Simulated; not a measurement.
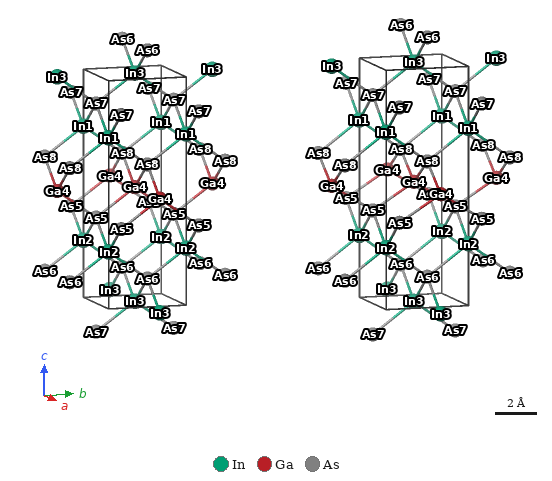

Two geometries of a crystal of In₃GaAs₄ (a generated structure, set up in P-4m2) (coarse preliminary run), drawn at one scale. One is the start of a relaxation, the other its converged end. Style: ball-and-stick. Shown: the cell of the calculation, slightly off an axis.

Method: DFT PBE, scalar-relativistic, plane waves, PAW. (plane-wave cutoff 420 eV; k-point mesh 4 × 4 × 2; occupations gaussian; smearing width 0.1 eV; no spin polarisation; cell and atoms relaxed; force threshold 0.04 eV/Å; at most 70 steps)

> Which one is relaxed?

The right one is the relaxed one. Over 3 accepted moves (4 points after the start) the energy falls by 1.471 eV per cell of the calculation. The largest force component goes from 1.7 to 0.0097 eV/Å. The pressure goes from 13.17 to 0.05 GPa. At 1 point the geometry stayed and the basis and grid were re-selected for the new cell (energy shift of 8.9 meV per cell of the calculation at most each time). The largest moves relative to the cell, 0.17 Å, are those of As5 and As8. As5 goes along +c. Largest moves by element: As 0.17 Å, In 0.11 Å. Ga stays in place. The drawn cell changes as follows: a = b 4.069 → 4.320 Å (+6.2 %), c 11.509 → 12.069 Å (+4.9 %); the volume changes by +18.2 %. Among the contacts that change: In1–As7 2.492 → 2.665 Å, Ga4–As5 2.492 → 2.543 Å. Among the angles between lasting bonds that change: Ga4–As5–Ga4 109.5° → 116.3°, As5–Ga4–As5 109.5° → 116.3°, As5–Ga4–As8 109.5° → 106.2°. The space group stays P-4m2 (No. 115).

Limits of the set-up: the k-point mesh may be coarse for a cell with partly filled bands.

Time and hardware: the PBE cell relaxation behind this (8 atoms in its input) needed 95 s of wall time on one thread of Arm Neoverse V1, with a peak memory of 0.5 GiB. Launch command: `dft run input.yaml --threads 1 --pin off --max-ram 2560MiB --backend cpu --events-out ev --progress --plain --runs-dir out`. The host was shared with other jobs. The program was a development build.
